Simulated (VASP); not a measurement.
```
CELL_PARAMETERS angstrom
2.77298 0.00000 0.00000
-1.38649 2.40147 0.00000
0.00000 0.00000 14.78091
ATOMIC_POSITIONS crystal
Mo 0.00000 0.00000 0.08650
Mo 0.66667 0.33333 0.41984
Mo 0.33333 0.66667 0.75317
Mo 0.66667 0.33333 0.24683
Mo 0.33333 0.66667 0.58016
Mo 0.00000 0.00000 0.91350
```

Space group R-3m; a generated structure, not necessarily the stable one.

Level of theory: VASP 6.6.1, Kohn-Sham DFT of a periodic cell, PBE, VASP PAW PBE potentials, recommended.

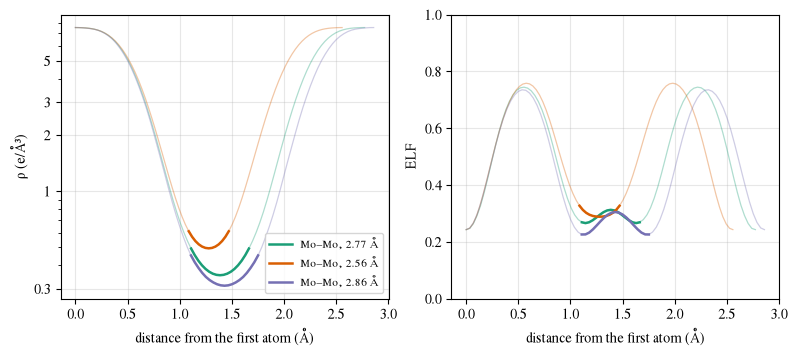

Mo. Valence electron density and electron localisation function along straight lines between neighbouring atoms. Thin, pale parts lie inside the atomic spheres.

The density is the valence pseudo-density of a PAW calculation; it isn't the true density close to the nuclei.

**What can be read from the curves?**

Mo–Mo (2.77 Å): the density is about 0.35 e/Å³ at the midpoint; the ELF is about 0.30 at the midpoint.
Mo–Mo (2.56 Å): ρ is about 0.49 e/Å³ halfway; the ELF is about 0.30 at the midpoint (no localised pair shows between them).
Mo–Mo (2.86 Å): ρ is about 0.31 e/Å³ halfway; the ELF is about 0.30 at the midpoint.

Cost: the PBE single point behind this (2 atoms in its input) took 50 s of wall time on one MPI rank of Intel Xeon Platinum 8259CL (Skylake/Cascade Lake). Launch command: `mpirun -np 1 vasp_std > vasp.out`. The host was shared with other jobs.
